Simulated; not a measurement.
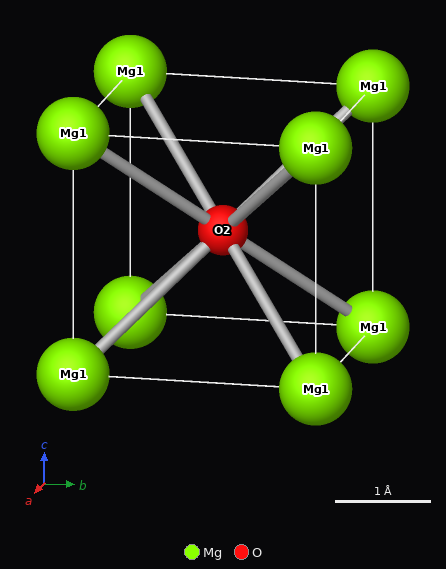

**Figure 1.** The input geometry (ball-and-stick view of the cell of the calculation, seen slightly off an axis; atoms are numbered from 1 in the order of the input).

## Band-structure calculation of MgO

- system: MgO (2 atoms in the cell)
- method: DFT, PBE, plane waves, PAW, no spin polarisation

The structure was built on a prototype by a generator. The geometry comes from this level: r2SCAN. Figures and captions count atoms from 1; the log counts them from 0 in places.

### The input
```yaml
crystal:
  lattice:
    - [2.6233490555, 0.0, 0.0]
    - [0.0, 2.6233490555, 0.0]
    - [0.0, 0.0, 2.6233490555]
  atoms:
    - { symbol: Mg, position: [0.0, 0.0, 0.0] }
    - { symbol: O, position: [0.5, 0.5, 0.5] }
kpoints:
  mp_grid: { grid: [10, 10, 10] }
  band_path:
    path:
      - [[0.0, 0.0, 0.0], [-2.9943068599e-70, 0.5, 1.223582212175e-35], [0.5, 0.5, -3.670746636524e-35], [0.0, 0.0, 0.0], [0.5, 0.5, 0.5], [-2.9943068599e-70, 0.5, 1.223582212175e-35]]
      - [[0.5, 0.5, 0.5], [0.5, 0.5, -3.670746636524e-35]]
    npoints: 10
hamiltonian:
  xc: pbe
scf:
  occupations: { method: fermi_dirac, width: 0.02 }
  n_extra_bands: 4
output:
  forces: true
  stress: true
  eigenvalues: true
  write_density: true
  write_potential: true
  elf: true
  volumetric_format: npy
```

Machine: 4 threads of Arm Neoverse N1, 98 GiB of memory available, shared host.

Run as:
```bash
dft run input.yaml --threads 4 --pin off --max-ram 7372MiB --backend cpu --events-out ev --progress --plain --runs-dir out
```

### Log
```
scf.n_extra_bands = 4 over 8 filled bands (N_el = 16.0): the run solves 12 bands
Engine: dft, aarch64-unknown-linux-gnu
Pseudopotentials: kind: paw
Pseudopotential: Mg, paw, valence charge 10, recommended cutoff 420 eV (normal), Mg.paw
Pseudopotential: O, paw, valence charge 6, recommended cutoff 420 eV (normal), O.paw
Functional definition: PBE
  parameter kappa = 0.804
  parameter beta = 0.06672455060314922
  exchange = pbe_x(kappa = kappa, mu = beta*pi^2/3)
  correlation = pbe_c(beta = beta)
Crystal: 2 atoms, lattice volume = 18.054 Å³
Basis set: ecut = 420 eV, 365 PW (Γ), exchange–correlation on 36×36×36 points (8 copies of the dense FFT grid, shifted against one another)
Bands: 12, of which v1, the nominal top of the filled ones, is band 8 counted from 1 (7 counted from 0)
Symmetry: 48 space group operations
Space group: Pm-3m (ITA 221), of the structure as read, at distance tolerance 2.6e-5 Å
k-points: 56 of 1000
Non-local potential: Mg, projectors of the file, l = 0: 3, l = 1: 2, l = 2: 1
Non-local potential: O, projectors of the file, l = 0: 2, l = 1: 2, l = 2: 1
PAW form: soft (Blöchl's): semilocal exchange-correlation on the pseudo side does not see the compensation charge
PAW one-centre angular grid: Mg, 110 points (default); XC on 64 Gauss nodes
PAW one-centre angular grid: O, 110 points (default); XC on 64 Gauss nodes
Initial density: superposition of atomic densities (neutral atoms: chi_scale 0, normalization atom), corrected by the library's trained network
Initial wavefunctions: pseudopotential atomic-orbital guess
Functional: x = pbe(κ = 0.804, μ = 0.2195149727645171), c = pbe(β = 0.06672455060314922)
SCF iter   1: F=—  HF=-2492.621246 eV  |F-HF|=—  |Δ(HF+E_count)|=         —  Δρ=1.72e-3  dr2=3.36e-4  ethr=1.77e-3  ⟨swp⟩=6.1  Hψ=4029  notcnv=0
preconditioner: auto → none  [insulator: Δε(μ)=2.635 eV  Ē_g=17.776 eV  σ=0.020 eV  W_gap=1.00  n_scr=6 (ndim 8)  ℏωp=24.7 eV  f_vac=0.000  D(μ)=0.00/eV (n_scr^D=0)  ε∞_Penn≈2.9]
SCF iter   2: F=—  HF=-2492.621621 eV  |F-HF|=—  |Δ(HF+E_count)|=   3.75e-4  Δρ=1.25e-3  dr2=2.44e-4  ethr=2.10e-6  ⟨swp⟩=2.7  Hψ=1614  notcnv=0
SCF iter   3: F=—  HF=-2492.621657 eV  |F-HF|=—  |Δ(HF+E_count)|=   3.56e-5  Δρ=3.32e-4  dr2=9.34e-6  ethr=1.52e-6  ⟨swp⟩=2.1  Hψ=833  notcnv=0
SCF iter   4: F=—  HF=-2492.621561 eV  |F-HF|=—  |Δ(HF+E_count)|=   9.53e-5  Δρ=4.58e-5  dr2=2.22e-7  ethr=5.83e-8  ⟨swp⟩=2.3  Hψ=932  notcnv=0
iter 5 did not close the SCF: its close was put off for the readings that it lacked (scf_convergence_deferred on its scf_iter line)
SCF iter   5: F=-2492.621561 eV  HF=-2492.621561 eV  |F-HF|=1.75e-8  |Δ(HF+E_count)|=   1.18e-8  Δρ=1.41e-5  dr2=2.43e-8  ethr=1.39e-9  ⟨swp⟩=2.0  Hψ=1120  notcnv=0
SCF iter   6: F=-2492.621561 eV  HF=-2492.621561 eV  |F-HF|=8.34e-10  |Δ(HF+E_count)|=   5.18e-9  Δρ=3.04e-6  dr2=1.13e-9  ethr=1.52e-10  ⟨swp⟩=5.2  Hψ=3241  notcnv=0
SCF 1 converged in 6 iterations: F = -2492.621561 eV  dr2 = 1.13e-9
  greatest PAW one-centre occupation: 1.000 electrons in one spin orbital (limit 2), on the Mg atom at site 0 (counted from 0), in its partial waves of l = 0
```

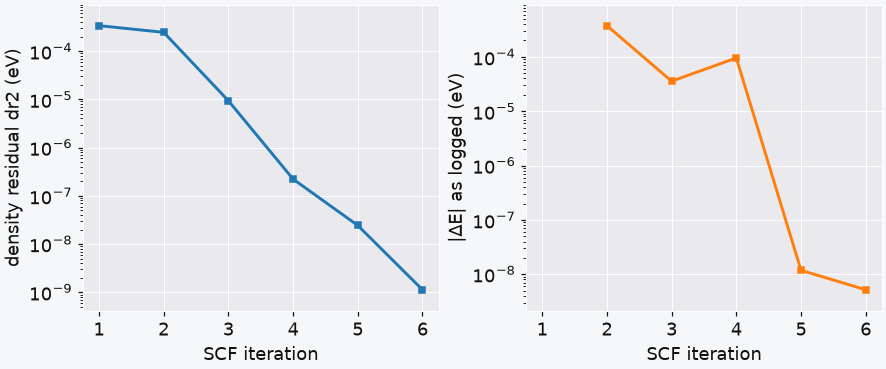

**Figure 2.** Convergence of the self-consistent field: density residual dr2 and size of the energy change against the SCF iteration. The residual falls at every step.

```
NSCF: frozen V_eff on 62 k-points
SCF converged after 6 iterations
Free energy (F): -2492.621561 eV
Harris-Foulkes:  -2492.621561 eV  (|F-HF|=8.34e-10)
Internal energy: -2492.621561 eV  (E = F + TS)
E sigma→0 (E₀):  -2492.621561 eV
Fermi energy:    11.572885 eV
--- Per-component energies (eV) ---
  E_band       = -286.083917
  E_kinetic    = 255.408187
  E_local      = -1538.355961  (includes V_loc(G=0)·N_el)
  E_nonlocal   = 142.888391
  E_hartree    = 526.001704
  E_xc         = -105.197657
  E_vxc        = -134.830090  (∫ρ·V_xc dr)
  E_paw        = -450.224541  (= ΣΔE_a)
  E_vpaw       = -63.199669  (= ΣTr[D̂ρ^β])
  E_aug_tail   = 0.002449  (compensation charges beyond the density's cutoff)
  E_ewald      = -1323.144133
  E_smearing   = -0.000000  (= −TS)
  E_closure    = 0.000000  (closes the sum)
  Σ components = -2492.621561   (vs F -2492.621561, Δ=0.00e0)
--- Forces (eV/Å), atoms counted from 1 ---
  atom   1  Mg    -0.00000000     0.00000000    -0.00000000
  atom   2  O      0.00000000     0.00000000     0.00000000
  max |Σ_I F_I| component: 2.91e-30 eV/Å
--- Stress (GPa, compression-positive) ---
        6.239730       0.000000       0.000000
       -0.000000       6.239730       0.000000
        0.000000       0.000000       6.239730
  P = ⅓ Tr σ = 6.2397 GPa (62.397 kbar)
--- Band table (eV; the first three rows and the last of 56) ---
  k-point 0: bands = ["-64.5086", "-31.1954", "-31.1954", "-31.1954", "-8.3397", "9.2242", "9.2242", "9.2242", "12.8797", "20.7295", "20.7295", "30.7417"]
  k-point 1: bands = ["-64.5073", "-31.2087", "-31.1942", "-31.1942", "-8.2368", "8.3746", "9.2652", "9.2652", "13.4956", "20.9383", "20.9517", "30.5661"]
  k-point 2: bands = ["-64.5038", "-31.2435", "-31.1911", "-31.1911", "-7.9525", "6.7605", "9.3746", "9.3746", "14.5924", "21.2373", "21.5601", "30.0461"]
  k-point 55: bands = ["-64.4681", "-31.2931", "-31.2931", "-31.2931", "-5.3540", "6.5730", "6.5730", "6.5730", "17.8099", "17.8099", "17.8099", "26.7276"]
```

### File rho_z.tsv
```
# z_ang	rho[e/angstrom^3]
# format = dft-planar-average/11
# lattice	2.623349055	0.000000000	0.000000000
# lattice	0.000000000	2.623349055	0.000000000
# lattice	0.000000000	0.000000000	2.623349055
# sites	2
# site	12	0.000000000	0.000000000	0.000000000
# site	8	1.311674528	1.311674528	1.311674528
0.000000	1.942269e0
0.145742	1.668253e0
0.291483	1.068903e0
0.437225	5.655971e-1
0.582966	3.686693e-1
0.728708	4.135114e-1
0.874450	5.865622e-1
1.020191	8.097114e-1
1.165933	9.928140e-1
1.311675	1.062021e0
1.457416	9.928140e-1
1.603158	8.097114e-1
1.748899	5.865622e-1
1.894641	4.135114e-1
2.040383	3.686693e-1
2.186124	5.655971e-1
2.331866	1.068903e0
2.477607	1.668253e0
```

### File v_z.tsv
```
# z_ang	v_es[eV]	v_tot[eV]
# format = dft-planar-average/11
# xc	pbe
# density_cutoff_ev	1680
# datasets	Mg=:simpson_from_first_knot:soft	O=:simpson_from_first_knot:soft
# lattice	2.623349055	0.000000000	0.000000000
# lattice	0.000000000	2.623349055	0.000000000
# lattice	0.000000000	0.000000000	2.623349055
# sites	2
# site	12	0.000000000	0.000000000	0.000000000
# site	8	1.311674528	1.311674528	1.311674528
0.000000	-4.299494e0	-1.427440e1
0.145742	-3.285110e0	-1.312838e1
0.291483	-5.557029e-1	-1.045297e1
0.437225	2.942739e0	-7.138636e0
0.582966	6.022379e0	-4.289881e0
0.728708	6.996753e0	-3.810069e0
0.874450	6.282110e0	-5.207277e0
1.020191	5.242538e0	-6.986930e0
1.165933	4.299939e0	-8.399915e0
1.311675	3.935576e0	-8.914999e0
1.457416	4.299939e0	-8.399915e0
1.603158	5.242538e0	-6.986930e0
1.748899	6.282110e0	-5.207277e0
1.894641	6.996753e0	-3.810069e0
2.040383	6.022379e0	-4.289881e0
2.186124	2.942739e0	-7.138636e0
2.331866	-5.557029e-1	-1.045297e1
2.477607	-3.285110e0	-1.312838e1
```

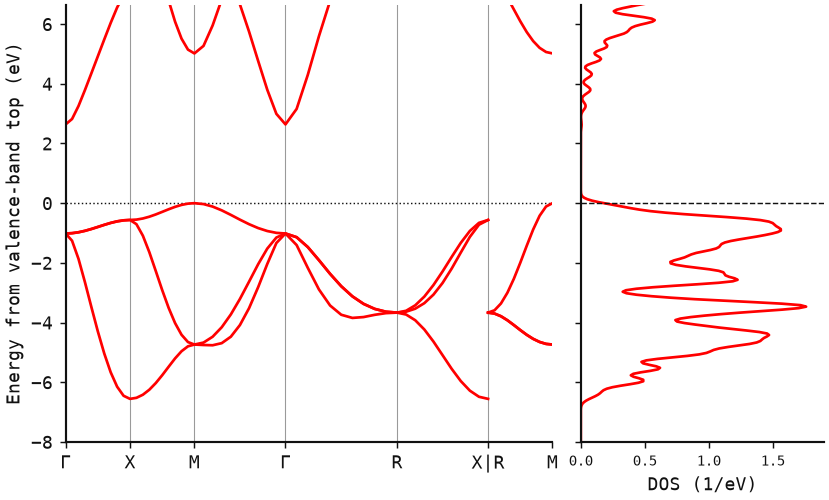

**Figure 3.** Band structure along Γ–X–M–Γ–R–X|R–M and density of states (the curve is built from the levels of the k mesh with Gaussians 0.3 eV wide, which also blur the band edges), with energies from the valence-band top. There is a gap of 2.64 eV on this path, indirect, from M to Γ.

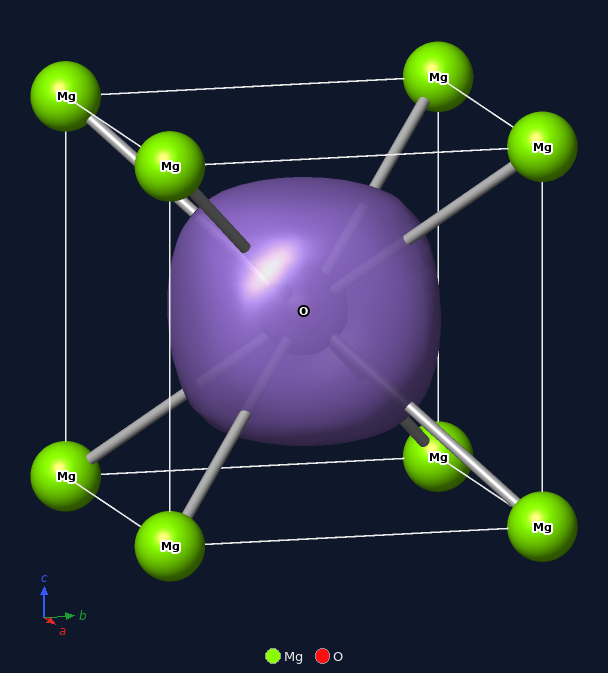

**Figure 4.** Isosurface of the ELF at 0.6 (purple), seen slightly off an axis. Core shells and regions of very low density are left out. Sticks mark near contacts. The outline is the cell set on symmetry axes. The plotted fields are those of the smooth pseudo-waves, so they aren't physical inside the PAW spheres.

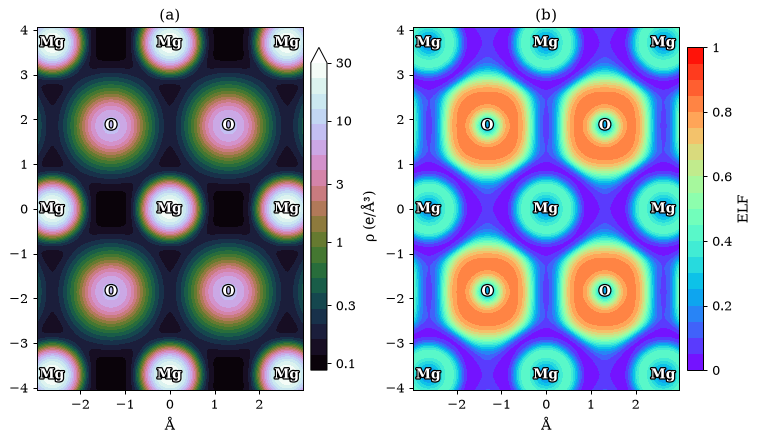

**Figure 5.** (a) valence electron density; (b) electron localisation function on the (011̄) plane of the conventional cell. The section cuts through Mg and O sites. Away from the nuclei the density in this plane falls to 0.09 e/Å³ at its lowest.

### Key numbers

```csv
quantity,value
outcome,converged
space group (tolerance 0.01 Å),Pm-3m (221)
electrons treated,16
free energy,−2492.6216 eV
Fermi energy,11.573 eV
gap on the k-point mesh,2.64 eV
pressure,6.24 GPa
largest force (length of the vector),under 0.001 eV/Å
wall time,1.1 s (CPU time 2.5 s)
peak memory,0.31 GiB
```

The cell is under a pressure of 6.2 GPa at this level, so it is not at its volume of zero pressure.
